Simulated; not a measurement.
System: zincblende InP, space group F-43m (No. 216), 2 atoms in the primitive cell; at the first point, cubic a = 5.827 Å, relaxed at zero pressure beforehand. The cell is squeezed uniformly and kept in this structure, whether or not it stays the stable one. Computed with an electronic-structure code: LDA, all-electron LAPW, no spin polarisation, no spin-orbit coupling, 11×11×11 k mesh, Fermi-Dirac smearing of 0.05 eV.

How will the gap change from 0 GPa to 158 GPa?

Answer. The gap first widens from 0.57 eV to 1.25 eV at 12 GPa, then narrows to 0.02 eV at 158 GPa.

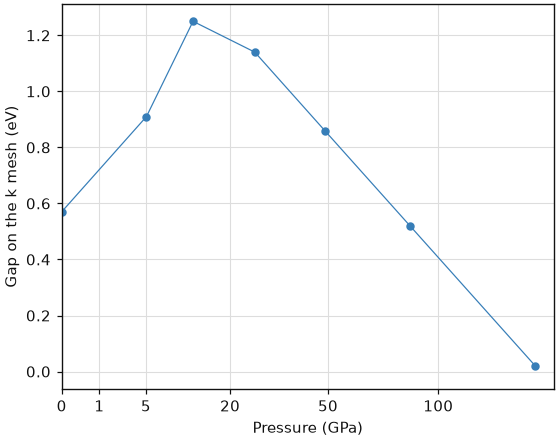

Smallest gap on the k mesh (the pressure axis goes as the square root).

| pressure | gap (eV) | V/V0 |
| --- | --- | --- |
| 0 GPa | 0.57 | 1.00 |
| 5 GPa | 0.91 | 0.94 |
| 12 GPa | 1.25 | 0.88 |
| 26 GPa | 1.14 | 0.80 |
| 49 GPa | 0.86 | 0.72 |
| 86 GPa | 0.52 | 0.64 |
| 158 GPa | 0.02 | 0.55 |

Spin-orbit coupling is left out, which matters for In. LDA, GGA and most meta-GGA functionals understate gaps. Gaps under 0.10 eV are within the smearing. A mesh with an odd division misses points of the zone boundary, where band edges can lie.

Cost: 7 timed runs behind this (inputs of 2 atoms) took 24 to 39 s of wall time each (median 30 s), on one thread of Arm Neoverse V1. Launch command: `dft run input.yaml --threads 1 --pin off --max-ram 2048MiB --backend cpu --events-out ev --progress --plain --runs-dir out`. The hosts were shared, and the program was a development build.
